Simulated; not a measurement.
Single-point calculation, with input and output: Ga₂AsP (part 2 of 2)

The same run, continued: Ga₂AsP (R-3m, 4 atoms in the cell); DFT, PBE with spin-orbit coupling, plane waves, PAW; cutoff 420 eV, 8×8×8 k-mesh, Fermi–Dirac smearing of 0.02 eV. The structure was built on a prototype by a generator; it need not be a known phase. The geometry comes from this level: r2SCAN.

Geometry of the input (Å; fractional positions):
```
1.8336  1.0586  6.1220
-1.8336  1.0586  6.1220
0.0000  -2.1173  6.1220
P  1.0000  0.0000  0.0000
As 0.5000  0.5000  0.5000
Ga 0.2556  0.2556  0.2556
Ga 0.7444  0.7444  0.7444
```

Output, continued
```
  k-point 0: bands = ["-25.6298", "-25.6298", "-25.6105", "-25.6105", "-24.9066", "-24.9066", "-24.8912", "-24.8912", "-24.8808", "-24.8808", "-4.8144", "-4.8144", "-4.8003", "-4.8003", "-4.7999", "-4.7999", "-4.7935", "-4.7935", "-4.3810", "-4.3810", "-4.3466", "-4.3466", "-4.3459", "-4.3459", "-4.3341", "-4.3341", "-4.3262", "-4.3262", "-4.3139", "-4.3139", "-3.1831", "-3.1831", "-0.6722", "-0.6722", "2.2601", "2.2601", "9.9264", "9.9264", "10.0251", "10.0251", "10.0401", "10.0401", "10.7318", "10.7318", "10.9444", "10.9444", "11.0724", "11.0724", "13.1873", "13.1873", "13.3232", "13.3232", "13.3478", "13.3478", "15.2590", "15.2590"]
  k-point 1: bands = ["-25.6296", "-25.6296", "-25.6104", "-25.6104", "-24.9063", "-24.9063", "-24.8913", "-24.8913", "-24.8807", "-24.8807", "-4.8177", "-4.8177", "-4.8020", "-4.8020", "-4.7992", "-4.7992", "-4.7963", "-4.7963", "-4.3831", "-4.3831", "-4.3506", "-4.3506", "-4.3451", "-4.3451", "-4.3355", "-4.3355", "-4.3307", "-4.3307", "-4.3123", "-4.3123", "-2.9709", "-2.9709", "-0.5040", "-0.5040", "2.5092", "2.5092", "8.3625", "8.3625", "8.9155", "8.9155", "9.6095", "9.6095", "9.9098", "9.9098", "10.3871", "10.3871", "12.2024", "12.2024", "12.7009", "12.7009", "14.0879", "14.0879", "14.7294", "14.7294", "15.9649", "15.9649"]
  k-point 2: bands = ["-25.6291", "-25.6291", "-25.6104", "-25.6104", "-24.9056", "-24.9056", "-24.8914", "-24.8914", "-24.8804", "-24.8804", "-4.8326", "-4.8326", "-4.8093", "-4.8093", "-4.7984", "-4.7984", "-4.7971", "-4.7971", "-4.3896", "-4.3896", "-4.3653", "-4.3653", "-4.3474", "-4.3474", "-4.3435", "-4.3435", "-4.3218", "-4.3218", "-4.3068", "-4.3068", "-2.3370", "-2.3370", "-0.0745", "-0.0745", "3.1941", "3.1941", "6.2245", "6.2245", "6.7039", "6.7039", "8.9211", "8.9211", "9.5429", "9.5429", "9.6966", "9.6966", "11.1115", "11.1115", "12.6663", "12.6663", "14.8164", "14.8164", "15.4920", "15.4920", "15.9545", "15.9545"]
  k-point 64: bands = ["-25.6298", "-25.6298", "-25.6105", "-25.6105", "-24.9066", "-24.9066", "-24.8912", "-24.8912", "-24.8808", "-24.8808", "-4.8082", "-4.8082", "-4.8052", "-4.8052", "-4.7974", "-4.7974", "-4.7938", "-4.7938", "-4.3697", "-4.3697", "-4.3573", "-4.3573", "-4.3431", "-4.3431", "-4.3303", "-4.3303", "-4.3277", "-4.3277", "-4.3199", "-4.3199", "-2.3721", "-2.3721", "-2.2673", "-2.2673", "5.3838", "5.3838", "5.6079", "5.6079", "9.9203", "9.9203", "9.9767", "9.9767", "10.5571", "10.5571", "10.7859", "10.7859", "13.1512", "13.1512", "13.6041", "13.6041", "14.5235", "14.5235", "14.6714", "14.6714", "15.4992", "15.4992"]
```

File rho_z.tsv
```
# z_ang	rho[e/angstrom^3]	m_x[e/angstrom^3]	m_y[e/angstrom^3]	m_z[e/angstrom^3]	m_norm[e/angstrom^3]
# format = dft-planar-average/11
# lattice	1.833632858	1.058648424	6.121957592
# lattice	-1.833632858	1.058648424	6.121957592
# lattice	0.000000000	-2.117296848	6.121957592
# sites	4
# site	15	1.833632858	1.058648424	6.121957592
# site	33	0.000000000	-0.000000000	9.182936388
# site	31	0.000000000	-0.000000000	4.694950895
# site	31	0.000000000	-0.000000000	13.670921881
0.000000	2.618530e-1	0.000000e0	0.000000e0	0.000000e0	0.000000e0
0.259110	2.706065e-1	0.000000e0	0.000000e0	0.000000e0	0.000000e0
0.518220	3.031486e-1	0.000000e0	0.000000e0	0.000000e0	0.000000e0
0.777331	3.825829e-1	0.000000e0	0.000000e0	0.000000e0	0.000000e0
1.036441	5.409605e-1	0.000000e0	0.000000e0	0.000000e0	0.000000e0
1.295551	7.643706e-1	0.000000e0	0.000000e0	0.000000e0	0.000000e0
1.554661	9.360331e-1	0.000000e0	0.000000e0	0.000000e0	0.000000e0
1.813771	9.280299e-1	0.000000e0	0.000000e0	0.000000e0	0.000000e0
2.072882	7.786205e-1	0.000000e0	0.000000e0	0.000000e0	0.000000e0
2.331992	6.596243e-1	0.000000e0	0.000000e0	0.000000e0	0.000000e0
2.591102	6.771976e-1	0.000000e0	0.000000e0	0.000000e0	0.000000e0
2.850212	7.941593e-1	0.000000e0	0.000000e0	0.000000e0	0.000000e0
3.109322	8.979556e-1	0.000000e0	0.000000e0	0.000000e0	0.000000e0
3.368433	8.979556e-1	0.000000e0	0.000000e0	0.000000e0	0.000000e0
3.627543	7.941593e-1	0.000000e0	0.000000e0	0.000000e0	0.000000e0
3.886653	6.771976e-1	0.000000e0	0.000000e0	0.000000e0	0.000000e0
4.145763	6.596243e-1	0.000000e0	0.000000e0	0.000000e0	0.000000e0
4.404873	7.786205e-1	0.000000e0	0.000000e0	0.000000e0	0.000000e0
4.663984	9.280299e-1	0.000000e0	0.000000e0	0.000000e0	0.000000e0
4.923094	9.360331e-1	0.000000e0	0.000000e0	0.000000e0	0.000000e0
5.182204	7.643706e-1	0.000000e0	0.000000e0	0.000000e0	0.000000e0
5.441314	5.409605e-1	0.000000e0	0.000000e0	0.000000e0	0.000000e0
5.700424	3.825829e-1	0.000000e0	0.000000e0	0.000000e0	0.000000e0
5.959535	3.031486e-1	0.000000e0	0.000000e0	0.000000e0	0.000000e0
6.218645	2.706065e-1	0.000000e0	0.000000e0	0.000000e0	0.000000e0
```

File v_z.tsv
```
# z_ang	v_es[eV]	v_tot[eV]	b_x[eV]	b_y[eV]	b_z[eV]
# format = dft-planar-average/11
# xc	pbe
# density_cutoff_ev	1680
# datasets	P=:simpson_from_first_knot:soft	As=:simpson_from_first_knot:soft	Ga=:simpson_from_first_knot:soft
# lattice	1.833632858	1.058648424	6.121957592
# lattice	-1.833632858	1.058648424	6.121957592
# lattice	0.000000000	-2.117296848	6.121957592
# sites	4
# site	15	1.833632858	1.058648424	6.121957592
# site	33	0.000000000	-0.000000000	9.182936388
# site	31	0.000000000	-0.000000000	4.694950895
# site	31	0.000000000	-0.000000000	13.670921881
0.000000	4.217414e0	-6.014187e0	0.000000e0	0.000000e0	0.000000e0
0.259110	4.295730e0	-5.954085e0	0.000000e0	0.000000e0	0.000000e0
0.518220	4.537883e0	-5.767870e0	0.000000e0	0.000000e0	0.000000e0
0.777331	4.969643e0	-5.422236e0	0.000000e0	0.000000e0	0.000000e0
1.036441	5.521543e0	-4.971087e0	0.000000e0	0.000000e0	0.000000e0
1.295551	5.968579e0	-4.622392e0	0.000000e0	0.000000e0	0.000000e0
1.554661	6.163144e0	-4.497747e0	0.000000e0	0.000000e0	0.000000e0
1.813771	6.185803e0	-4.503978e0	0.000000e0	0.000000e0	0.000000e0
2.072882	6.248552e0	-4.445188e0	0.000000e0	0.000000e0	0.000000e0
2.331992	6.484944e0	-4.193527e0	0.000000e0	0.000000e0	0.000000e0
2.591102	6.855967e0	-3.771537e0	0.000000e0	0.000000e0	0.000000e0
2.850212	7.221223e0	-3.331109e0	0.000000e0	0.000000e0	0.000000e0
3.109322	7.430106e0	-3.068776e0	0.000000e0	0.000000e0	0.000000e0
3.368433	7.430106e0	-3.068776e0	0.000000e0	0.000000e0	0.000000e0
3.627543	7.221223e0	-3.331109e0	0.000000e0	0.000000e0	0.000000e0
3.886653	6.855967e0	-3.771537e0	0.000000e0	0.000000e0	0.000000e0
4.145763	6.484944e0	-4.193527e0	0.000000e0	0.000000e0	0.000000e0
4.404873	6.248552e0	-4.445188e0	0.000000e0	0.000000e0	0.000000e0
4.663984	6.185803e0	-4.503978e0	0.000000e0	0.000000e0	0.000000e0
4.923094	6.163144e0	-4.497747e0	0.000000e0	0.000000e0	0.000000e0
5.182204	5.968579e0	-4.622392e0	0.000000e0	0.000000e0	0.000000e0
5.441314	5.521543e0	-4.971087e0	0.000000e0	0.000000e0	0.000000e0
5.700424	4.969643e0	-5.422236e0	0.000000e0	0.000000e0	0.000000e0
5.959535	4.537883e0	-5.767870e0	0.000000e0	0.000000e0	0.000000e0
6.218645	4.295730e0	-5.954085e0	0.000000e0	0.000000e0	0.000000e0
```

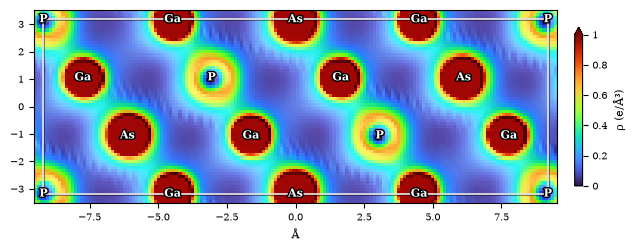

**Figure 1.** Valence pseudo-density on the (110) plane of the conventional cell. Atoms in the plane: P, As and Ga. Ga–P (2.55 Å): ρ is about 0.37 e/Å³ halfway. Ga–As (2.67 Å): the density is about 0.32 e/Å³ at the midpoint. Away from the nuclei the density in this plane falls to 0.04 e/Å³ at its lowest. The plotted fields are those of the smooth pseudo-waves, so they aren't physical inside the PAW spheres.

Key numbers

| quantity | value |
| --- | --- |
| outcome | converged |
| space group (tolerance 0.01 Å) | R-3m (166) |
| electrons treated | 46 |
| free energy | −13178.2564 eV |
| Fermi energy | 10.207 eV |
| band gap | none (metallic) |
| net moment of the cell | 0.00 μB |
| integrated absolute moment | 0.00 μB |
| pressure | 2.38 GPa |
| largest force (length of the vector) | 0.068 eV/Å |
| wall time | 49 s (CPU time 97 s) |
| peak memory | 0.8 GiB |

Hardware used: 2 threads of Arm Neoverse V1. The host was shared, and the program was a development build.
